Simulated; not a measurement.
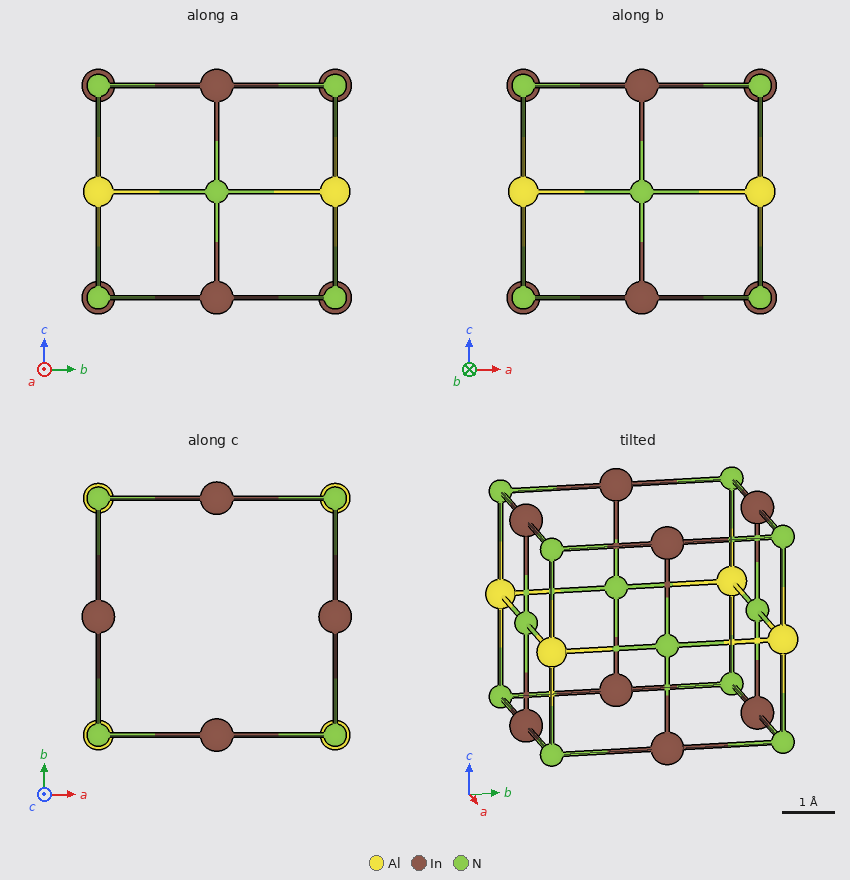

The image is a ball-and-stick drawing of a crystal, viewed along the a axis, along the b axis, along the c axis and slightly off an axis. Thin lines show the conventional unit cell, with boundary atoms drawn in all their periodic places.

Lattice parameters: a = 4.598 Å, b = 4.598 Å, c = 4.120 Å, α = 90.00°, β = 90.00°, γ = 90.00°. Put a along x and b in the xy plane.

Express the structure as a POSCAR file.

Answer.
```
Al In N
1.0
     4.598    0.000    0.000
     0.000    4.598    0.000
     0.000    0.000    4.120
Al In N
1 2 3
Direct
  0.0000 0.0000 0.5000
  0.0000 0.5000 0.0000
  0.5000 0.0000 0.0000
  0.0000 0.5000 0.5000
  0.5000 0.0000 0.5000
  0.0000 0.0000 0.0000
```

Starting structure: a random cell made by a generator, so it need not be a real form of the compound. Earlier steps of the study, as a rule a relaxation of our own, may have changed the cell and positions, so they can lie some per cent off the listed ones. An electronic-structure calculation with the program was run on it.

Timing: the PBE single point behind this (6 atoms in its input) took 32 s on one thread of Intel Xeon at 2.5 GHz (Skylake/Cascade Lake), with a peak memory of 0.41 GiB. The host was shared with other jobs. The program was a development build.
